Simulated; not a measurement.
## What a change does: band-structure calculation on TaN

System: TaN (P6₃/mmc, 4 atoms in the cell).
Method of run A: DFT, PBE, all-electron LAPW, scalar-relativistic, no spin polarisation.

Text and figures count atoms from 1; the logs count them from 0 in places.

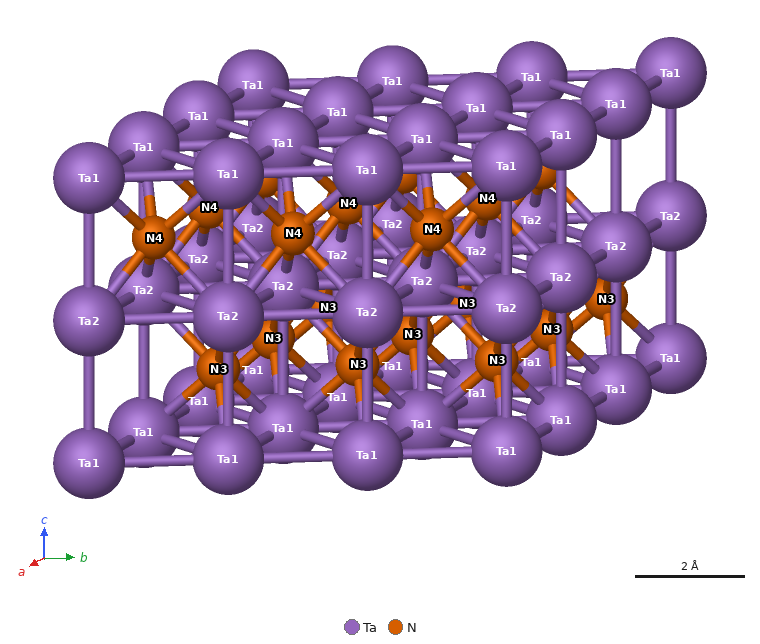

Fig. 1: The structure (ball-and-stick view of the cell of the calculation, repeated 3 × 3 × 1, seen slightly off an axis; atoms are numbered from 1 in the order of the input). Near neighbours in the crystal (not all of them lie inside the picture): Ta has 6 N at 2.02 Å and 8 Ta at 2.59 to 2.71 Å; N has 6 Ta at 2.02 Å.

## The input, run A
```yaml
crystal:
  lattice:
    - [2.5862463907, 0.0, 0.0]
    - [-1.2931231954, 2.2397550748, 0.0]
    - [0.0, 0.0, 5.4195209527]
  atoms:
    - { symbol: Ta, position: [0.0, 0.0, 0.0] }
    - { symbol: Ta, position: [0.0, 0.0, 0.5] }
    - { symbol: "N", position: [0.3333333333, 0.6666666667, 0.25] }
    - { symbol: "N", position: [0.6666666667, 0.3333333333, 0.75] }
kpoints:
  mp_grid: { grid: [11, 11, 6] }
  band_path:
    path:
      - [0.0, 0.0, 0.0]
      - [0.5, 0.0, 0.0]
      - [0.3333333333, 0.3333333333, 0.0]
      - [0.0, 0.0, 0.0]
      - [0.0, 0.0, 0.5]
      - [0.5, 0.0, 0.5]
      - [0.3333333333, 0.3333333333, 0.5]
      - [0.0, 0.0, 0.5]
      - [0.5, 0.0, 0.5]
    npoints: 8
scf:
  occupations: { method: fermi_dirac, width: 0.08 }
hamiltonian:
  xc: pbe
  pseudopotentials: { kind: all_electron, lapw: { basis_error: 0.001 } }
output:
  forces: true
  stress: true
  eigenvalues: true
  populations: true
  dos: { projected: true, de: 0.2, e_range: [-14, 8] }
```

Command:
```bash
dft run input.yaml --threads 1 --pin off --max-ram 3072MiB --backend cpu --events-out ev --progress --plain --runs-dir out
```

Hardware: 1 thread of Intel Xeon (Granite Rapids), 32 GiB of memory available, shared host.

## Output, shortened to warnings, some set-up lines, iterations and results (run A)
```
Basis set: ecut = 437.17844315606084 eV, 661 PW (Γ), exchange–correlation at level 2
Symmetry: 24 space group operations
k-points: 64 of 726
Initial density: superposition of atomic densities (chi_scale 0.1, normalization cell, long waves kept (reshape's long-wave potential 0.00 eV rms))
[...]
SCF iter   1: F=—  HF=-852119.495236 eV  |F-HF|=—  |Δ(HF+E_count)|=         —  Δρ=1.59e-1  dr2=7.62e0  ethr=7.33e-3  ⟨swp⟩=2.0  Hψ=25727  notcnv=0
SCF iter   2: F=—  HF=-852116.149615 eV  |F-HF|=—  |Δ(HF+E_count)|=    3.35e0  Δρ=3.84e-2  dr2=4.47e-1  ethr=4.30e-4  ⟨swp⟩=2.0  Hψ=20114  notcnv=0
SCF iter   3: F=—  HF=-852116.111027 eV  |F-HF|=—  |Δ(HF+E_count)|=         —  Δρ=3.47e-2  dr2=3.92e-1  ethr=4.30e-4  ⟨swp⟩=2.0  Hψ=11952  notcnv=0
SCF iter   4: F=—  HF=-852116.115820 eV  |F-HF|=—  |Δ(HF+E_count)|=   4.79e-3  Δρ=2.02e-2  dr2=1.34e-1  ethr=3.77e-4  ⟨swp⟩=2.0  Hψ=11424  notcnv=0
SCF iter   5: F=—  HF=-852116.060202 eV  |F-HF|=—  |Δ(HF+E_count)|=   5.56e-2  Δρ=4.18e-3  dr2=4.23e-3  ethr=1.29e-4  ⟨swp⟩=2.0  Hψ=12616  notcnv=0
SCF iter   6: F=—  HF=-852116.058760 eV  |F-HF|=—  |Δ(HF+E_count)|=   1.44e-3  Δρ=1.16e-3  dr2=3.81e-4  ethr=4.06e-6  ⟨swp⟩=2.0  Hψ=12050  notcnv=0
SCF iter   7: F=—  HF=-852116.058749 eV  |F-HF|=—  |Δ(HF+E_count)|=   1.08e-5  Δρ=3.26e-4  dr2=3.16e-5  ethr=3.66e-7  ⟨swp⟩=2.0  Hψ=12050  notcnv=0
SCF iter   8: F=—  HF=-852116.058745 eV  |F-HF|=—  |Δ(HF+E_count)|=   3.45e-6  Δρ=6.24e-5  dr2=1.06e-6  ethr=3.04e-8  ⟨swp⟩=2.0  Hψ=12050  notcnv=0
SCF iter   9: F=-852116.058745 eV  HF=-852116.058745 eV  |F-HF|=5.59e-8  |Δ(HF+E_count)|=   7.44e-8  Δρ=1.84e-5  dr2=9.61e-8  ethr=1.01e-9  ⟨swp⟩=2.0  Hψ=12050  notcnv=0
SCF 1 converged in 9 iterations: F = -852116.058745 eV  dr2 = 9.61e-8
NSCF: frozen V_eff on 65 k-points
SCF converged after 9 iterations
Free energy (F): -852116.058745 eV
Harris-Foulkes:  -852116.058745 eV  (|F-HF|=5.59e-8)
Internal energy: -852116.040295 eV  (E = F + TS)
E sigma→0 (E₀):  -852116.049520 eV
Entropy (-TS):   -0.018450 eV (-4.612 meV/atom)
Fermi energy:    35.366988 eV
--- Per-component energies (eV) ---
  E_band       = -10411.129811
  E_kinetic    = 950964.567660
  E_xc         = -17647.091920
  E_electrostatic = -1785433.516035  (all electrons and nuclei)
  E_smearing   = -0.018450  (= −TS)
  E_closure    = 0.000000  (closes the sum)
  E_atoms      = -852082.224143  (free atoms, spherical and without spin; not in F)
  Σ components = -852116.058745   (vs F -852116.058745, Δ=0.00e0)
  Basis errors (estimates in eV, not in F): energy 3.5e-4 per atom: plane waves 3.0e-4 (1.6e-4 summed), levels above the bands 3.9e-70, relativity 3.4e-8, radial functions 4.7e-5, core shells 9.3e-12; eigenvalues (radial functions only) 4.9e-6; not estimated: angular momenta, meshes, grids; target …
--- Forces (eV/Å), atoms counted from 1 ---
  atom   1  Ta     0.00000000    -0.00000000     0.00000000
  atom   2  Ta     0.00000000     0.00000000     0.00000000
  atom   3  N      0.00000000    -0.00000000     0.00000000
  atom   4  N     -0.00000000     0.00000000     0.00000000
  max |Σ_I F_I| component: 3.70e-17 eV/Å
--- Stress (GPa, compression-positive) ---
      212.039352      -0.000000       0.000000
       -0.000000     212.039352       0.000000
        0.000000       0.000000     211.475487
  P = ⅓ Tr σ = 211.8514 GPa (2118.514 kbar)
--- Löwdin populations: 4 sites ---
  site symbol       q [e]
     0     Ta     72.3964
     1     Ta     72.3964
     2      N      7.5492
     3      N      7.5492
  spilling = 0.000681 (of n_electrons = 160.000000)
```

For run B the input was changed thus:
```diff
-  pseudopotentials: { kind: all_electron, lapw: { basis_error: 0.001 } }
+  pseudopotentials: { kind: paw }
```

How does run B compare with run A?

The total energies belong to different models, so their difference says nothing on which is more stable or more accurate. The pressure goes from 211.85 to 214.49 GPa. The SCF takes 6 iterations against 9. The plane waves at Γ go from 661 to 637. On the same kind of shared host run B took about 0.047 times as long. The two runs start from different initial densities, which also moves the count.

## Output, shortened to warnings, some set-up lines, iterations and results (run B)
```
Basis set: ecut = 420 eV, 637 PW (Γ), exchange–correlation on 36×36×80 points (8 copies of the dense FFT grid, shifted against one another)
Symmetry: 24 space group operations
k-points: 64 of 726
Initial density: superposition of atomic densities (neutral atoms: chi_scale 0, normalization atom), corrected by the library's trained network
[...]
SCF iter   1: F=—  HF=-20630.060575 eV  |F-HF|=—  |Δ(HF+E_count)|=         —  Δρ=1.41e-2  dr2=4.87e-2  ethr=1.77e-3  ⟨swp⟩=5.2  Hψ=6774  notcnv=0
SCF iter   2: F=—  HF=-20630.055082 eV  |F-HF|=—  |Δ(HF+E_count)|=   5.49e-3  Δρ=9.00e-3  dr2=2.11e-2  ethr=1.35e-4  ⟨swp⟩=1.0  Hψ=1922  notcnv=0
SCF iter   3: F=—  HF=-20630.050483 eV  |F-HF|=—  |Δ(HF+E_count)|=   4.60e-3  Δρ=6.31e-4  dr2=6.06e-5  ethr=5.87e-5  ⟨swp⟩=2.0  Hψ=2007  notcnv=0
SCF iter   4: F=—  HF=-20630.050531 eV  |F-HF|=—  |Δ(HF+E_count)|=   4.85e-5  Δρ=1.79e-4  dr2=8.04e-6  ethr=1.68e-7  ⟨swp⟩=2.4  Hψ=2331  notcnv=0
SCF iter   5: F=-20630.050529 eV  HF=-20630.050529 eV  |F-HF|=2.84e-9  |Δ(HF+E_count)|=   2.04e-6  Δρ=2.26e-5  dr2=4.46e-8  ethr=2.23e-8  ⟨swp⟩=2.0  Hψ=2020  notcnv=0
SCF iter   6: F=-20630.050529 eV  HF=-20630.050529 eV  |F-HF|=5.42e-10  |Δ(HF+E_count)|=   2.16e-8  Δρ=4.74e-6  dr2=2.69e-9  ethr=1.24e-10  ⟨swp⟩=4.0  Hψ=6060  notcnv=0
SCF 1 converged in 6 iterations: F = -20630.050529 eV  dr2 = 2.69e-9
NSCF: frozen V_eff on 65 k-points
SCF converged after 6 iterations
Free energy (F): -20630.050529 eV
Harris-Foulkes:  -20630.050529 eV  (|F-HF|=5.42e-10)
Internal energy: -20630.031913 eV  (E = F + TS)
E sigma→0 (E₀):  -20630.041221 eV
Entropy (-TS):   -0.018616 eV (-4.654 meV/atom)
Fermi energy:    28.223287 eV
--- Per-component energies (eV) ---
  E_band       = 170.769779
  E_kinetic    = 1061.200324
  E_local      = -765.731413  (includes V_loc(G=0)·N_el)
  E_nonlocal   = 134.523404
  E_hartree    = 302.449963
  E_xc         = -576.098642
  E_vxc        = -586.159838  (∫ρ·V_xc dr)
  E_paw        = -17059.098119  (= ΣΔE_a)
  E_vpaw       = -277.963056  (= ΣTr[D̂ρ^β])
  E_aug_tail   = 0.000413  (compensation charges beyond the density's cutoff)
  E_ewald      = -3727.277844
  E_smearing   = -0.018616  (= −TS)
  E_closure    = 0.000000  (closes the sum)
  Σ components = -20630.050529   (vs F -20630.050529, Δ=0.00e0)
--- Forces (eV/Å), atoms counted from 1 ---
  atom   1  Ta    -0.00000000    -0.00000000     0.00000000
  atom   2  Ta    -0.00000000    -0.00000000     0.00000000
  atom   3  N      0.00000000    -0.00000000     0.00000000
  atom   4  N     -0.00000000     0.00000000     0.00000000
  max |Σ_I F_I| component: 7.40e-17 eV/Å
--- Stress (GPa, compression-positive) ---
      214.486199      -0.000000       0.000000
       -0.000000     214.486199       0.000000
        0.000000       0.000000     214.486312
  P = ⅓ Tr σ = 214.4862 GPa (2144.862 kbar)
--- Löwdin populations: 4 sites ---
  site symbol       q [e]
     0     Ta     12.3713
     1     Ta     12.3713
     2      N      5.5698
     3      N      5.5698
  spilling = 0.003272 (of n_electrons = 36.000000)
```

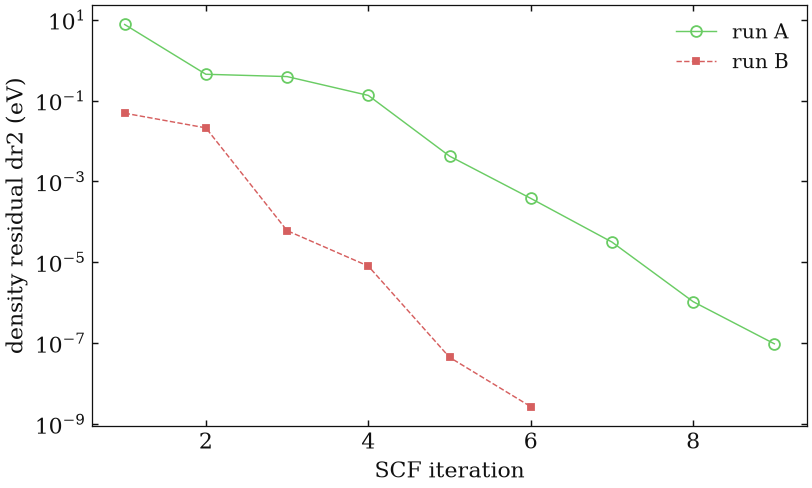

Fig. 2: Convergence of the two runs: density residual dr2 against the SCF iteration. Run A takes 9 iterations in all, and run B takes 6.

## The two runs side by side

| quantity | run A | run B |
| --- | --- | --- |
| outcome | converged | converged |
| free energy per atom (eV) | −213029.0147 | −5157.5126 |
| energy per atom, smearing taken to zero (eV) | −213029.0124 | −5157.5103 |
| pressure (GPa) | 211.85 | 214.49 |
| largest force (eV/Å) | 0.000 | 0.000 |
| SCF iterations | 9 | 6 |
| irreducible k-points | 64 | 64 |
| plane waves at Γ | 661 | 637 |
| wall time (shared host) | 44 s | 2.1 s |

For both runs: Spin–orbit coupling is left out, which matters for Ta. For run A: The cell is under a pressure of 212 GPa at this level, so it is not at its volume of zero pressure. For run B: The cell is under a pressure of 214 GPa at this level, so it is not at its volume of zero pressure.
